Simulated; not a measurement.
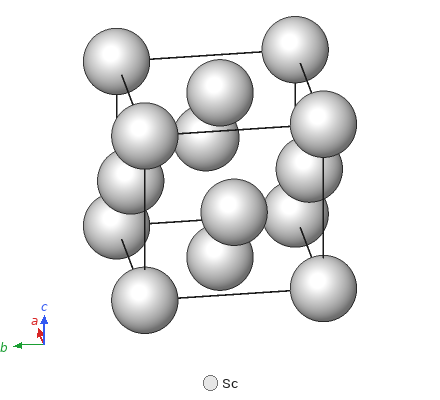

Sc (Fm-3m, No. 225): the input geometry of an electronic-structure calculation (not necessarily at equilibrium); the starting structure was generated, so it need not be a known form of this composition.

```
CELL_PARAMETERS angstrom
4.61872 0.00000 0.00000
0.00000 4.61872 0.00000
0.00000 0.00000 4.61872
ATOMIC_POSITIONS crystal
Sc 0.00000 0.00000 0.00000
Sc 0.00000 0.50000 0.50000
Sc 0.50000 0.00000 0.50000
Sc 0.50000 0.50000 0.00000
```

What will a HAADF-like image along [001] show? Simulation: incoherent imaging, intensity Z^1.7 per atom, probe width 1.12 Å, thin sample. The probe carries 25 % of its weight in a tail 2.5 times as wide. A slight drift was added.

Answer. The columns repeat on a square net with a repeat of 2.31 Å (plane group p4mm). All columns are alike (Sc). The shortest distance between visible columns is 2.31 Å in projection. Along the beam the structure repeats every 4.62 Å (by the cell; the image doesn't show it).

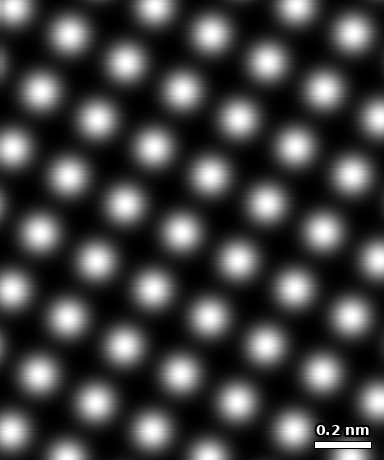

The simulated image.

Time and hardware: the PBE single point behind this took 9.6 s (wall time) on 2 threads (processor not recorded). The program was a development build.
